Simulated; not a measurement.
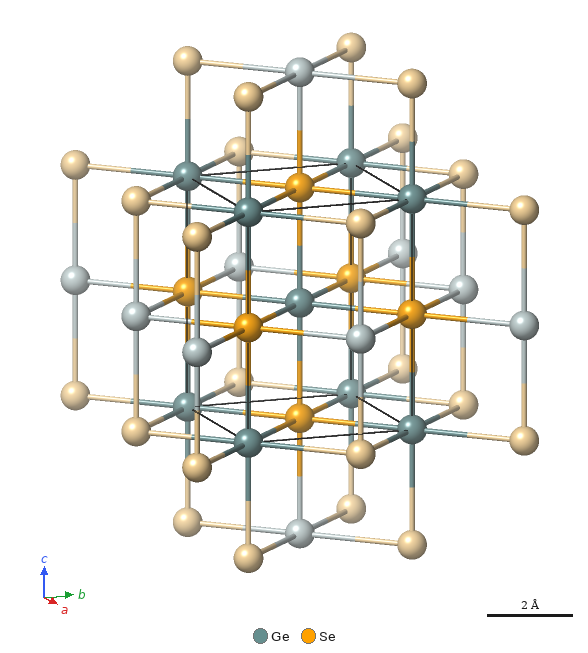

An orthographic ball-and-stick view of the structure, slightly off an axis. Thin lines show the conventional unit cell, with boundary atoms drawn in all their periodic places. Outside the box, the atoms bonded to those within are drawn, in fainter colours.

GeSe, space group I4/mmm (No. 139), a = 4.134 Å, b = 4.134 Å, c = 5.600 Å, α = 90.00°, β = 90.00°, γ = 90.00°. The structure was taken from a structure type filled with these elements by a generator (whether the compound takes this form wasn't checked). The cell was then strained or its atoms displaced on purpose. It went into a calculation with the program.

This one geometry was computed with an electronic-structure code (DFT, plane waves, PAW) at three levels of theory: HSE06, r2SCAN with spin-orbit coupling and r2SCAN. It was relaxed with r2SCAN and then strained.

Question: How does the band gap change with the level of theory?

Answer: r2SCAN with spin-orbit coupling: a gap of 0.13 eV, direct; r2SCAN: a gap of 0.15 eV, direct; HSE06: a gap of 0.36 eV, direct.

Question: Collect the results in a table.

Answer:
| level | cutoff (eV) | k-mesh of the run's cell | gap (eV) | pressure (GPa) |
| --- | --- | --- | --- | --- |
| HSE06 | 420 | 6×6×6 | 0.36 | -3.8 |
| r2SCAN with spin-orbit coupling | 500 | 8×8×8 | 0.13 | -3.7 |
| r2SCAN | 500 | 8×8×8 | 0.15 | -3.7 |

Gaps are taken on the k-mesh, the band path or extra points of each run.

Timing: 3 timed runs behind this (inputs of 2 atoms) needed 3.2 to 88 s of wall time each, on 2 threads of AMD EPYC 7R13 (Zen 3), plus one NVIDIA H100 GPU for 2 of the runs. Of these: r2SCAN single point, 3.2 s on 2 threads; HSE06 single point, 88 s on one NVIDIA H100 GPU, with 2 threads. The times give a sense of scale, and aren't a controlled comparison. The hosts were shared, so the times are rough. The program was a development build.
